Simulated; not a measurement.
**CdS: band-structure calculation**

The run: band-structure calculation of CdS (2 atoms in the cell). Method and program: DFT, r2SCAN with spin-orbit coupling, plane waves, PAW.

The structure was built on a prototype by a generator. The geometry comes from this level: r2SCAN (a point of a series of strains). It belongs to a series of runs on one base structure; here: epitaxial_111 strain -3.0%. Figures and captions count atoms from 1; the log counts them from 0 in places.

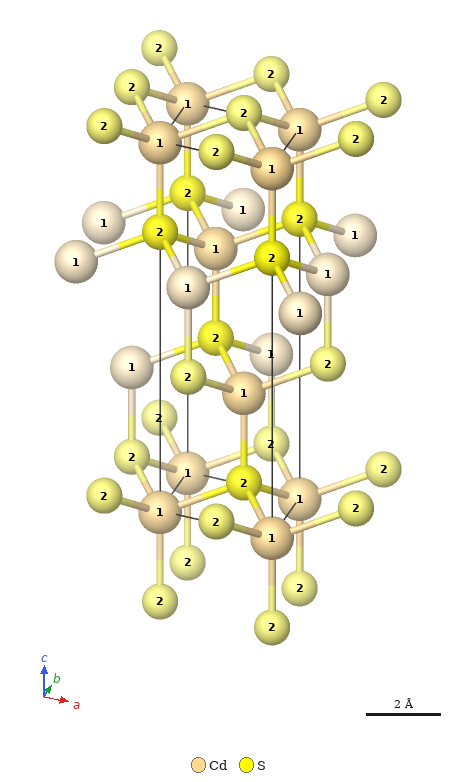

*The input geometry (ball-and-stick view of the cell 3 times as large as that of the calculation, set on its symmetry axes, seen slightly off an axis; neighbours outside the cell are drawn fainter; atoms are numbered from 1 in the order of the input). An atom can appear more than once, as a periodic image.*

Near neighbours in the periodic cell (some may lie outside the picture): Cd has 4 S at 2.52 Å; S has 4 Cd at 2.52 Å.

The input
```yaml
crystal:
  lattice:
    - [0.1123717518, 2.9634101495, 2.9634101495]
    - [2.9634101495, 0.1123717518, 2.9634101495]
    - [2.9634101495, 2.9634101495, 0.1123717518]
  atoms:
    - { symbol: Cd, position: [0.0043133916, 0.0043133916, 0.0043133916] }
    - { symbol: S, position: [0.2456866084, 0.2456866084, 0.2456866084] }
kpoints:
  mp_grid: { grid: [8, 8, 8] }
  band_path:
    path:
      - [0.0, 0.0, 0.0]
      - [-0.5, -0.5, 0.0]
      - [-0.375, -0.375, 0.25]
      - [-0.375, 0.0, 0.375]
      - [0.0, 0.0, 0.5]
      - [-0.5, -0.25, 0.25]
    npoints: 1
hamiltonian:
  xc: r2scan
scf:
  occupations: { method: fermi_dirac, width: 0.02 }
  n_extra_bands: 8
magnetization:
  noncollinear: true
  spin_orbit: true
output:
  forces: true
  stress: true
  eigenvalues: true
  write_density: true
  write_potential: true
  elf: true
  volumetric_format: npy
```

What the program printed
```
scf.n_extra_bands = 8 over 26 filled bands (N_el = 26.0): the run solves 34 bands
Engine: dft, x86_64-unknown-linux-gnu
Pseudopotentials: kind: paw_fr
Pseudopotential: Cd, paw_fr, valence charge 20, recommended cutoff 500 eV (meta_gga), Cd.paw#standard-fr
Pseudopotential: S, paw_fr, valence charge 6, recommended cutoff 500 eV (meta_gga), S.paw#standard-fr
Functional definition: r2SCAN
  parameter k0 = 0.174
  parameter k1 = 0.065
  parameter a1 = 4.9479
  exchange = r2scan_x(k0 = k0, k1 = k1, a1 = a1)
  correlation = r2scan_c
non-collinear run that drives no moment, with spin-orbit: no starting moment large enough to seed its density (crystal.atoms[].spin), no starting occupations that ask for one, no magnetisation constraint and no magnetic field, so the semilocal B_xc is pinned to zero
Crystal: 2 atoms, lattice volume = 49.089 Å³
Basis set: ecut = 500 eV, 1267 PW (Γ), exchange–correlation on 128×128×128 points (64 copies of the dense FFT grid, shifted against one another)
Bands: 34, of which v1, the nominal top of the filled ones, is band 26 counted from 1 (25 counted from 0)
Symmetry: 6 space group operations + 6 with time reversal
Magnetic group: BNS 160.66 (UNI 1296), of the structure as read, at distance tolerance 3.7e-5 Å
k-points: 65 of 512 (time reversal used)
Projection manifold: j_resolved (fully-relativistic pseudo-atomic orbitals)
Non-local potential: Cd, projectors of the file, l = 0: 3, l = 1: 4, l = 2: 4, l = 3: 2
Non-local potential: S, projectors of the file, l = 0: 2, l = 1: 4, l = 2: 4
PAW form: soft (Blöchl's): semilocal exchange-correlation on the pseudo side does not see the compensation charge
PAW frozen core: Cd, regenerated for the run's functional (the file was generated under x = pbe(κ = 0.804, μ = 0.2195149727645171), c = pbe(β = 0.06672455060314922))
PAW frozen core: S, regenerated for the run's functional (the file was generated under x = pbe(κ = 0.804, μ = 0.2195149727645171), c = pbe(β = 0.06672455060314922))
PAW one-centre angular grid: Cd, 590 points (default); XC on 224 Gauss nodes
PAW one-centre angular grid: S, 302 points (default); XC on 160 Gauss nodes
Initial density: superposition of atomic densities (chi_scale 0.1, normalization cell, long waves kept (reshape's long-wave potential 0.00 eV rms))
Initial wavefunctions: pseudopotential atomic-orbital guess
Functional: x = r2scan, c = r2scan; τ floored in thin density (d = 2e-4 eV/Å³)
iter 1 solved again at ethr=1.58e-3 eV; its pass at ethr=3.10e-3 eV (dr2=4.10e-1 eV) is discarded
SCF iter   1: F=—  HF=-9167.203029 eV  |F-HF|=—  |Δ(HF+E_count)|=         —  Δρ=3.19e-2  dr2=4.00e-1  dr2_τ=4.22e-3  dr2_m=0.00e0 (ungated)  ethr=1.58e-3  |M|=0.00e0 ∫|m|=0.00e0 μB  |m|>n=0.0e0 m-floor=0.0e0 τ_xc=0.0e0  β_m=0.30  ⟨swp⟩=1.2  Hψ=15012  notcnv=0
preconditioner: auto → none  [insulator: Δε(μ)=1.591 eV  Ē_g=13.348 eV  σ=0.020 eV  W_gap=1.00  n_scr=14 (ndim 8)  ℏωp=22.5 eV  f_vac=0.061  D(μ)=0.00/eV (n_scr^D=0)  ε∞_Penn≈3.8]
SCF iter   2: F=—  HF=-9167.183185 eV  |F-HF|=—  |Δ(HF+E_count)|=   1.98e-2  Δρ=1.90e-2  dr2=1.14e-1  dr2_τ=3.28e-3  dr2_m=0.00e0 (ungated)  ethr=1.54e-3  |M|=0.00e0 ∫|m|=0.00e0 μB  |m|>n=0.0e0 m-floor=0.0e0 τ_xc=0.0e0  β_m=0.46  ⟨swp⟩=3.0  Hψ=3902  notcnv=0
SCF iter   3: F=—  HF=-9167.207306 eV  |F-HF|=—  |Δ(HF+E_count)|=   2.41e-2  Δρ=6.25e-3  dr2=8.91e-3  dr2_τ=1.39e-4  dr2_m=0.00e0 (ungated)  ethr=4.39e-4  |M|=0.00e0 ∫|m|=0.00e0 μB  |m|>n=0.0e0 m-floor=0.0e0 τ_xc=0.0e0  β_m=0.59  ⟨swp⟩=3.0  Hψ=3781  notcnv=0  defer=126
SCF iter   4: F=—  HF=-9167.210726 eV  |F-HF|=—  |Δ(HF+E_count)|=   3.42e-3  Δρ=7.32e-4  dr2=1.78e-4  dr2_τ=3.52e-6  dr2_m=0.00e0 (ungated)  ethr=3.43e-5  |M|=0.00e0 ∫|m|=0.00e0 μB  |m|>n=0.0e0 m-floor=0.0e0 τ_xc=0.0e0  β_m=0.55  ⟨swp⟩=3.1  Hψ=4258  notcnv=0  defer=188
SCF iter   5: F=—  HF=-9167.210733 eV  |F-HF|=—  |Δ(HF+E_count)|=   6.85e-6  Δρ=1.98e-4  dr2=1.28e-5  dr2_τ=3.31e-7  dr2_m=0.00e0 (ungated)  ethr=6.86e-7  |M|=0.00e0 ∫|m|=0.00e0 μB  |m|>n=0.0e0 m-floor=0.0e0 τ_xc=0.0e0  β_m=0.69  ⟨swp⟩=2.1  Hψ=3126  notcnv=0  defer=188
SCF iter   6: F=—  HF=-9167.211133 eV  |F-HF|=—  |Δ(HF+E_count)|=   4.00e-4  Δρ=5.06e-5  dr2=1.12e-6  dr2_τ=2.73e-8  dr2_m=0.00e0 (ungated)  ethr=4.93e-8  |M|=0.00e0 ∫|m|=0.00e0 μB  |m|>n=0.0e0 m-floor=0.0e0 τ_xc=0.0e0  β_m=0.79  ⟨swp⟩=2.0  Hψ=3180  notcnv=0  defer=188
SCF iter   7: F=-9167.211134 eV  HF=-9167.211134 eV  |F-HF|=8.81e-9  |Δ(HF+E_count)|=   1.59e-7  Δρ=7.35e-6  dr2=2.58e-8  dr2_τ=6.83e-10  dr2_m=0.00e0 (ungated)  ethr=3.85e-10  |M|=0.00e0 ∫|m|=0.00e0 μB  |m|>n=0.0e0 m-floor=0.0e0 τ_xc=0.0e0  ⟨swp⟩=14.2  Hψ=18716  notcnv=0
SCF 1 converged in 7 iterations: F = -9167.211134 eV  dr2 = 2.58e-8
  greatest PAW one-centre occupation: 1.001 electrons in one spin orbital (limit 2), on the Cd atom at site 0 (counted from 0), in its partial waves of l = 0
```

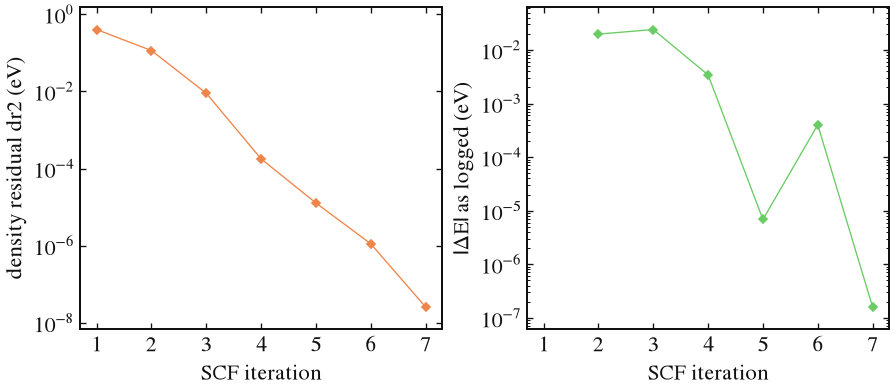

*Convergence of the self-consistent field: density residual dr2 and size of the energy change against the SCF iteration.*

The residual falls at every step.

```
NSCF: frozen V_eff on 6 k-points
SCF converged after 7 iterations
Magnetization: |M| = 0.0000 μB,  M = (+0.0000, +0.0000, +0.0000) μB
Absolute magnetization: 0.0000 μB (∫|m|)
  site 0: m = (+0.0000, +0.0000, +0.0000) μB, |m| = 0.0000 μB  (R = 1.04 Å)
  site 1: m = (+0.0000, +0.0000, +0.0000) μB, |m| = 0.0000 μB  (R = 1.04 Å)
Free energy (F): -9167.211134 eV
Harris-Foulkes:  -9167.211134 eV  (|F-HF|=8.81e-9)
Internal energy: -9167.211134 eV  (E = F + TS)
E sigma→0 (E₀):  -9167.211134 eV
Fermi energy:    7.631790 eV
--- Per-component energies (eV) ---
  E_band       = -531.522463
  E_kinetic    = 612.629879
  E_local      = -3996.154866  (includes V_loc(G=0)·N_el)
  E_nonlocal   = 61.249201
  E_hartree    = 1837.636156
  E_xc         = -260.363002
  E_vxc        = -340.788618  (∫ρ·V_xc dr)
  E_paw        = -4706.298271  (= ΣΔE_a)
  E_vpaw       = -565.473234  (= ΣTr[D̂ρ^β])
  E_aug_tail   = 0.000007  (compensation charges beyond the density's cutoff)
  E_vtau       = 21.745779  (kinetic-family band-sum trace: ∫τ·v_τ [+ j·A + Jᵃ·Aᵃ] dr)
  E_ewald      = -2715.235358
  E_core_change = -0.674880  (= ΣΔE_core)
  E_smearing   = -0.000000  (= −TS)
  E_closure    = 0.000000  (closes the sum)
  Σ components = -9167.211134   (vs F -9167.211134, Δ=0.00e0)
--- Forces (eV/Å), atoms counted from 1 ---
  atom   1  Cd     0.00019498     0.00019498     0.00019498
  atom   2  S     -0.00022345    -0.00022345    -0.00022345
  max |Σ_I F_I| component: 2.85e-5 eV/Å
--- Stress (GPa, compression-positive) ---
        1.957764      -1.007368      -1.007368
       -1.007368       1.957764      -1.007368
       -1.007368      -1.007368       1.957764
  P = ⅓ Tr σ = 1.9578 GPa (19.578 kbar)
--- Band table (eV; the first three rows and the last of 65) ---
  k-point 0: bands = ["-97.2686", "-97.2686", "-61.4183", "-61.4183", "-55.6977", "-55.6977", "-55.6933", "-55.6933", "-6.1235", "-6.1235", "-1.5040", "-1.5040", "-1.4753", "-1.4753", "-0.9939", "-0.9939", "-0.5911", "-0.5911", "-0.5893", "-0.5893", "6.6087", "6.6087", "6.8635", "6.8635", "6.8944", "6.8944", "8.3650", "8.3650", "13.3871", "13.3871", "14.0343", "14.0343", "14.2577", "14.2577"]
  k-point 1: bands = ["-97.2685", "-97.2685", "-61.4183", "-61.4183", "-55.6978", "-55.6978", "-55.6934", "-55.6934", "-6.0574", "-6.0565", "-1.4999", "-1.4804", "-1.4362", "-1.4217", "-0.9735", "-0.9443", "-0.6019", "-0.5969", "-0.5903", "-0.5531", "5.8609", "5.8623", "6.5155", "6.5228", "6.7515", "6.7655", "9.1423", "9.1497", "13.5066", "13.5745", "13.8374", "13.9021", "14.3261", "14.3290"]
  k-point 2: bands = ["-97.2685", "-97.2685", "-61.4184", "-61.4184", "-55.6980", "-55.6980", "-55.6935", "-55.6935", "-5.8965", "-5.8950", "-1.4833", "-1.4372", "-1.3137", "-1.2628", "-0.8918", "-0.8507", "-0.5789", "-0.5758", "-0.5511", "-0.5023", "4.3544", "4.3595", "6.2088", "6.2194", "6.4750", "6.4948", "9.9532", "9.9573", "13.5046", "13.5731", "14.1503", "14.2177", "14.4823", "14.4886"]
  k-point 64: bands = ["-97.2685", "-97.2685", "-61.4184", "-61.4184", "-55.6978", "-55.6978", "-55.6938", "-55.6938", "-5.7115", "-5.7115", "-1.4191", "-1.4191", "-1.0687", "-1.0687", "-0.7863", "-0.7863", "-0.4841", "-0.4841", "-0.2303", "-0.2303", "2.1169", "2.1169", "6.1302", "6.1302", "6.1729", "6.1729", "10.6763", "10.6763", "14.4286", "14.4286", "14.5620", "14.5620", "14.6964", "14.6964"]
```

File rho_z.tsv
```
# z_ang	rho[e/angstrom^3]	m_x[e/angstrom^3]	m_y[e/angstrom^3]	m_z[e/angstrom^3]	m_norm[e/angstrom^3]
# format = dft-planar-average/11
# lattice	0.112371752	2.963410150	2.963410150
# lattice	2.963410150	0.112371752	2.963410150
# lattice	2.963410150	2.963410150	0.112371752
# sites	2
# site	48	0.026049400	0.026049400	0.026049400
# site	16	1.483748612	1.483748612	1.483748612
0.000000	1.521903e0	0.000000e0	0.000000e0	0.000000e0	0.000000e0
0.131013	1.511427e0	0.000000e0	0.000000e0	0.000000e0	0.000000e0
0.262025	1.394460e0	0.000000e0	0.000000e0	0.000000e0	0.000000e0
0.393038	1.203411e0	0.000000e0	0.000000e0	0.000000e0	0.000000e0
0.524050	9.823786e-1	0.000000e0	0.000000e0	0.000000e0	0.000000e0
0.655063	7.720470e-1	0.000000e0	0.000000e0	0.000000e0	0.000000e0
0.786075	5.993680e-1	0.000000e0	0.000000e0	0.000000e0	0.000000e0
0.917088	4.743594e-1	0.000000e0	0.000000e0	0.000000e0	0.000000e0
1.048100	3.929318e-1	0.000000e0	0.000000e0	0.000000e0	0.000000e0
1.179113	3.430956e-1	0.000000e0	0.000000e0	0.000000e0	0.000000e0
1.310125	3.113366e-1	0.000000e0	0.000000e0	0.000000e0	0.000000e0
1.441138	2.866900e-1	0.000000e0	0.000000e0	0.000000e0	0.000000e0
1.572150	2.620766e-1	0.000000e0	0.000000e0	0.000000e0	0.000000e0
1.703163	2.342528e-1	0.000000e0	0.000000e0	0.000000e0	0.000000e0
1.834175	2.033800e-1	0.000000e0	0.000000e0	0.000000e0	0.000000e0
1.965188	1.719069e-1	0.000000e0	0.000000e0	0.000000e0	0.000000e0
2.096201	1.428278e-1	0.000000e0	0.000000e0	0.000000e0	0.000000e0
2.227213	1.183299e-1	0.000000e0	0.000000e0	0.000000e0	0.000000e0
2.358226	9.939364e-2	0.000000e0	0.000000e0	0.000000e0	0.000000e0
2.489238	8.614817e-2	0.000000e0	0.000000e0	0.000000e0	0.000000e0
2.620251	7.860997e-2	0.000000e0	0.000000e0	0.000000e0	0.000000e0
2.751263	7.736974e-2	0.000000e0	0.000000e0	0.000000e0	0.000000e0
2.882276	8.407866e-2	0.000000e0	0.000000e0	0.000000e0	0.000000e0
3.013288	1.024012e-1	0.000000e0	0.000000e0	0.000000e0	0.000000e0
3.144301	1.398383e-1	0.000000e0	0.000000e0	0.000000e0	0.000000e0
3.275313	2.086986e-1	0.000000e0	0.000000e0	0.000000e0	0.000000e0
3.406326	3.234376e-1	0.000000e0	0.000000e0	0.000000e0	0.000000e0
3.537338	4.938590e-1	0.000000e0	0.000000e0	0.000000e0	0.000000e0
3.668351	7.170273e-1	0.000000e0	0.000000e0	0.000000e0	0.000000e0
3.799363	9.721079e-1	0.000000e0	0.000000e0	0.000000e0	0.000000e0
3.930376	1.221340e0	0.000000e0	0.000000e0	0.000000e0	0.000000e0
4.061389	1.418284e0	0.000000e0	0.000000e0	0.000000e0	0.000000e0
```

File v_z.tsv
```
# z_ang	v_es[eV]	v_tot[eV]	b_x[eV]	b_y[eV]	b_z[eV]
# format = dft-planar-average/11
# xc	r2scan
# density_cutoff_ev	2000
# datasets	Cd=:simpson_from_first_knot:soft:shift=0	S=:simpson_from_first_knot:soft:shift=0
# lattice	0.112371752	2.963410150	2.963410150
# lattice	2.963410150	0.112371752	2.963410150
# lattice	2.963410150	2.963410150	0.112371752
# sites	2
# site	48	0.026049400	0.026049400	0.026049400
# site	16	1.483748612	1.483748612	1.483748612
0.000000	2.613940e0	-9.989869e0	0.000000e0	0.000000e0	0.000000e0
0.131013	1.854285e0	-1.108621e1	0.000000e0	0.000000e0	0.000000e0
0.262025	1.101686e0	-1.201001e1	0.000000e0	0.000000e0	0.000000e0
0.393038	5.007446e-1	-1.263897e1	0.000000e0	0.000000e0	0.000000e0
0.524050	1.921205e-1	-1.282545e1	0.000000e0	0.000000e0	0.000000e0
0.655063	2.319338e-1	-1.255477e1	0.000000e0	0.000000e0	0.000000e0
0.786075	5.892348e-1	-1.192856e1	0.000000e0	0.000000e0	0.000000e0
0.917088	1.193949e0	-1.096330e1	0.000000e0	0.000000e0	0.000000e0
1.048100	1.972656e0	-9.725522e0	0.000000e0	0.000000e0	0.000000e0
1.179113	2.847341e0	-8.349634e0	0.000000e0	0.000000e0	0.000000e0
1.310125	3.749469e0	-6.916417e0	0.000000e0	0.000000e0	0.000000e0
1.441138	4.670536e0	-5.480790e0	0.000000e0	0.000000e0	0.000000e0
1.572150	5.692171e0	-3.964143e0	0.000000e0	0.000000e0	0.000000e0
1.703163	6.867678e0	-2.274089e0	0.000000e0	0.000000e0	0.000000e0
1.834175	8.105369e0	-5.175910e-1	0.000000e0	0.000000e0	0.000000e0
1.965188	9.225732e0	1.120410e0	0.000000e0	0.000000e0	0.000000e0
2.096201	1.007366e1	2.467883e0	0.000000e0	0.000000e0	0.000000e0
2.227213	1.060069e1	3.431225e0	0.000000e0	0.000000e0	0.000000e0
2.358226	1.086273e1	4.048078e0	0.000000e0	0.000000e0	0.000000e0
2.489238	1.092840e1	4.391181e0	0.000000e0	0.000000e0	0.000000e0
2.620251	1.082555e1	4.461634e0	0.000000e0	0.000000e0	0.000000e0
2.751263	1.056774e1	4.213079e0	0.000000e0	0.000000e0	0.000000e0
2.882276	1.012757e1	3.692663e0	0.000000e0	0.000000e0	0.000000e0
3.013288	9.476280e0	2.942384e0	0.000000e0	0.000000e0	0.000000e0
3.144301	8.663290e0	1.821974e0	0.000000e0	0.000000e0	0.000000e0
3.275313	7.784683e0	3.273834e-1	0.000000e0	0.000000e0	0.000000e0
3.406326	6.920809e0	-1.329413e0	0.000000e0	0.000000e0	0.000000e0
3.537338	6.110277e0	-3.027208e0	0.000000e0	0.000000e0	0.000000e0
3.668351	5.356565e0	-4.670835e0	0.000000e0	0.000000e0	0.000000e0
3.799363	4.647500e0	-6.183188e0	0.000000e0	0.000000e0	0.000000e0
3.930376	3.971614e0	-7.569218e0	0.000000e0	0.000000e0	0.000000e0
4.061389	3.311344e0	-8.821618e0	0.000000e0	0.000000e0	0.000000e0
```

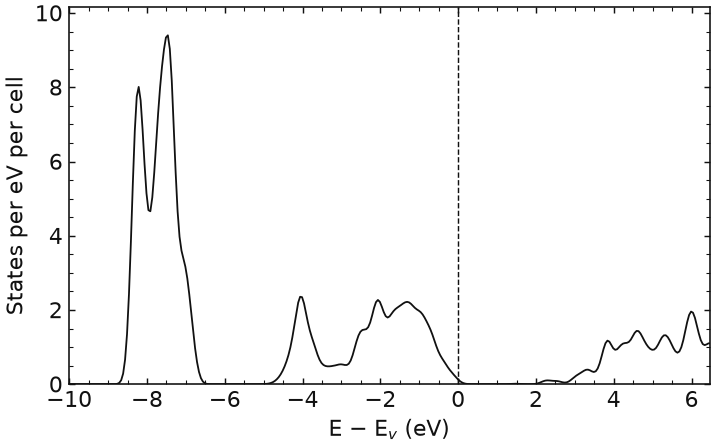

*Density of states (the curve is built from the levels of the k mesh with Gaussians 0.3 eV wide, which also blur the band edges), with energies from the valence-band top.*

There is a gap of 1.47 eV on the k-point mesh. Small ripples come from the finite k-point mesh.

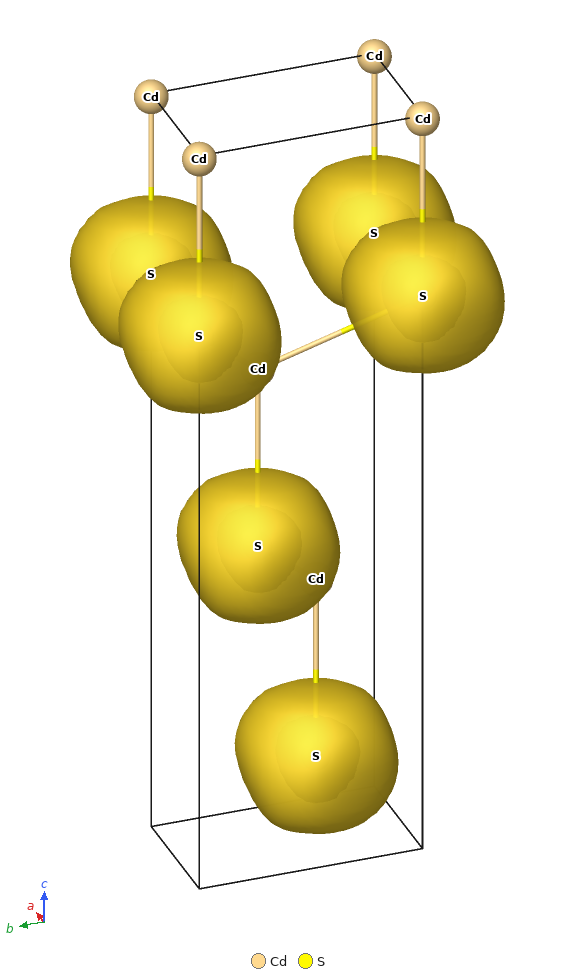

*Isosurface of the electron localisation function at 0.75 (yellow), seen at an oblique angle. Core shells and regions of very low density are left out. Sticks mark near contacts. The outline is the cell set on symmetry axes.*

Profiles from the grid: Cd–S (2.52 Å): the ELF is about 0.35 at the midpoint. The plotted fields are those of the smooth pseudo-waves, so they aren't physical inside the PAW spheres.

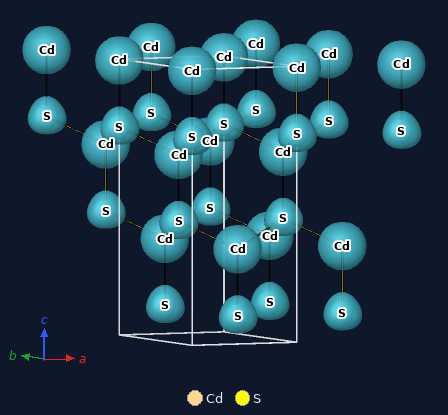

*Isosurface of the valence pseudo-density at 1 e/Å³ (cyan), seen at an oblique angle. Sticks mark near contacts. The outline is the cell set on symmetry axes.*

At this value the density breaks into separate islands; it holds about 65 % of the electrons treated as valence (semicore included). It is pinched off along the Cd–S (2.52 Å) contacts. On the grid the lowest density along these lines, outside the cores, is 0.42 e/Å³ (Cd–S, 2.52 Å).

Key numbers

- outcome: converged
- space group (tolerance 0.01 Å): R3m (160)
- electrons treated: 26
- free energy: −9167.2111 eV
- Fermi energy: 7.632 eV
- gap on the k-point mesh: 1.47 eV
- net moment of the cell: 0.00 μB
- integrated absolute moment: 0.00 μB
- pressure: 1.96 GPa
- largest force (length of the vector): under 0.001 eV/Å
- hardware: 1 × NVIDIA H100 80GB HBM3, 2 threads of AMD EPYC (Zen 3), 288 GiB of memory available, shared host
- wall time: 7.2 s (CPU time 12 s)
- peak memory: 1.4 GiB
